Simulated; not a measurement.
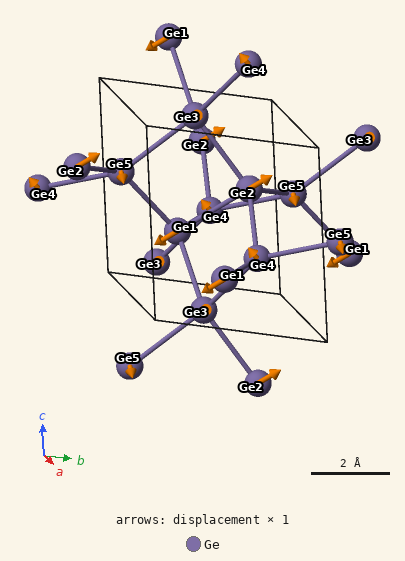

This is a relaxation of crystalline Ge (a generated structure, set up in R32) (coarse preliminary run). The starting structure is drawn; orange arrows show the displacements (the part carried along by the change of the cell is left out), at their true length.

A ball-and-stick model of the cell of the calculation, seen slightly off an axis.

Level of theory: DFT PBE, scalar-relativistic, plane waves, PAW.

Input file:
```yaml
crystal:
  lattice:
    - [3.8775386, 2.23869795, 2.29876272]
    - [-3.8775386, 2.23869795, 2.29876272]
    - [0.0, -4.47739591, 2.29876272]
  atoms:
    - { symbol: Ge, position: [0.32954438, 0.32954438, 0.32954438] }
    - { symbol: Ge, position: [0.67045562, 0.67045562, 0.67045562] }
    - { symbol: Ge, position: [0.61217956, 0.38782044, 0.0] }
    - { symbol: Ge, position: [0.0, 0.61217956, 0.38782044] }
    - { symbol: Ge, position: [0.38782044, 0.0, 0.61217956] }
basis:
  ecutwfc: 420
kpoints:
  mp_grid: { grid: [6, 6, 6] }
hamiltonian:
  xc: pbe
scf:
  occupations: { method: gaussian, width: 0.1 }
  lower_state_search: "off"
output:
  forces: true
  stress: true
  eigenvalues: true
relax:
  adjacent_minimum: "off"
  f_tol: 0.04
  max_steps: 70
  cell: { stress_tol: 0.4 }
```

Run as
```bash
dft run input.yaml --threads 1 --pin off --max-ram 2560MiB --backend cpu --events-out ev --progress --plain --runs-dir out
```

Question: What did the optimiser do to the structure, and how much energy did it gain?

Answer: The largest moves relative to the cell, 0.76 Å, are those of Ge1 and Ge2. Ge2 goes along [1 1 1]. The drawn cell changes as follows: a = b = c 5.033 → 5.157 Å (+2.5 %), α 100.8° → 105.2°, β 100.8° → 105.2°, γ 100.8° → 105.2°; the volume changes by −0.3 %. Near-neighbour distances that change, for instance: Ge1–Ge2 4.545 → 2.530 Å, Ge1–Ge2 (another image) 2.351 → 3.629 Å, Ge1–Ge3 2.402 → 2.547 Å, Ge3–Ge4 2.412 → 2.519 Å. Near contacts open: Ge1–Ge2 (2.35 → 3.63 Å). Among the angles between lasting bonds that change: Ge4–Ge3–Ge5 149.5° → 119.7°, Ge1–Ge3–Ge2 137.5° → 156.3°, Ge3–Ge1–Ge4 120.0° → 110.9°. The space group stays R32 (No. 155). Over 11 accepted moves (13 points after the start) the energy falls by 388 meV per atom. The largest force component goes from 1.5 to 0.023 eV/Å. Pressure: 12.08 GPa at the start and −0.07 GPa at the end. The line search rejected the trial step at point 10 of the run, counted from 0. The SCF was repeated once at an unchanged geometry on a basis and grid sized afresh for the cell, which shifted the energy by 0.3 meV per atom at most.

Time and hardware: the PBE cell relaxation behind this (5 atoms in its input) took 3.7 min (wall time) on one thread of Arm Neoverse V2, with a peak memory of 0.4 GiB. The host was shared, so the time is rough. The program was a development build.
